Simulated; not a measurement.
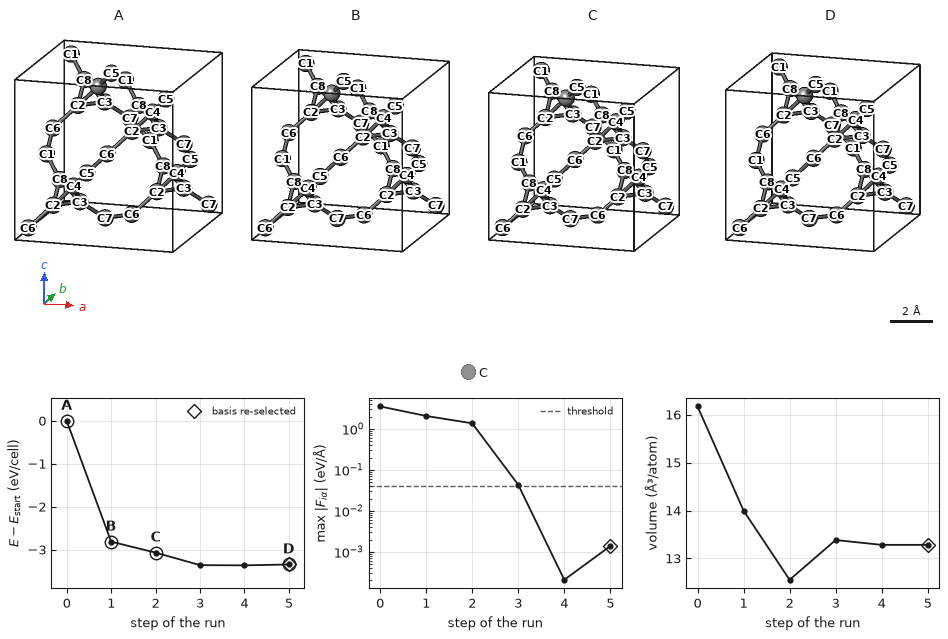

Frames of a relaxation of crystalline C (a generated structure, set up in Fd-3m) (coarse preliminary run), marked on the history of the run. Style: ball-and-stick. Shown: the conventional cell (4 times the calculation's cell), slightly off an axis. Lengths and directions refer to the drawn axes.

Level of theory: DFT PBE, scalar-relativistic, plane waves, PAW.

The input:
```yaml
crystal:
  lattice:
    - [0.0, 4.01430264, 4.01430264]
    - [4.01430264, 0.0, 4.01430264]
    - [4.01430264, 4.01430264, 0.0]
  atoms:
    - { symbol: C, position: [0.80625302, 0.06458233, 0.06458233] }
    - { symbol: C, position: [0.18541767, 0.18541767, 0.18541767] }
    - { symbol: C, position: [0.18541767, 0.18541767, 0.44374698] }
    - { symbol: C, position: [0.18541767, 0.44374698, 0.18541767] }
    - { symbol: C, position: [0.06458233, 0.80625302, 0.06458233] }
    - { symbol: C, position: [0.06458233, 0.06458233, 0.06458233] }
    - { symbol: C, position: [0.06458233, 0.06458233, 0.80625302] }
    - { symbol: C, position: [0.44374698, 0.18541767, 0.18541767] }
basis:
  ecutwfc: 420
kpoints:
  mp_grid: { grid: [4, 4, 4] }
hamiltonian:
  xc: pbe
scf:
  occupations: { method: gaussian, width: 0.1 }
  lower_state_search: "off"
output:
  forces: true
  stress: true
  eigenvalues: true
relax:
  adjacent_minimum: "off"
  f_tol: 0.04
  max_steps: 70
  cell: { stress_tol: 0.4 }
```

Command:
```bash
dft run input.yaml --threads 1 --pin off --max-ram 2048MiB --backend cpu --events-out ev --progress --plain --runs-dir out
```

Question: Describe the path.

Answer: The largest moves relative to the cell, 0.077 Å, are those of 8 atoms (C1, C2, C3, C4 and others). C7 goes along [−1 −1 1]. The volume changes by −17.9 %, with a = b = c 8.029 → 7.519 Å (−6.3 %). Near-neighbour distances that change, for instance: C1–C8 1.680 → 1.419 Å, C1–C5 1.467 → 1.500 Å. The space group stays Fd-3m (No. 227). The energy falls by 3.343 eV per cell of the calculation in 4 accepted moves (5 points after the start). Largest force component: 3.5 eV/Å at the start, 0.0014 eV/Å at the end. Pressure: −10.20 GPa at the start and −0.34 GPa at the end. At 1 point the geometry stayed and the basis and grid were re-selected for the new cell (energy shift of 20.4 meV per cell of the calculation at most each time). The run took 12 s on 1 thread of Arm Neoverse V1, with other jobs on the host, peak memory 0.34 GiB. Energy changes below include the shifts from bases selected anew. From step 0 to 1: C atoms move most (0.05 Å), volume −13.4 %, energy −2.812 eV per cell of the calculation. From step 1 to 2: C atoms move most (0.05 Å), volume −10.3 %, energy −0.255 eV per cell of the calculation. From step 2 to 5: C atoms move most (0.02 Å), volume +5.8 %, energy −0.276 eV per cell of the calculation.
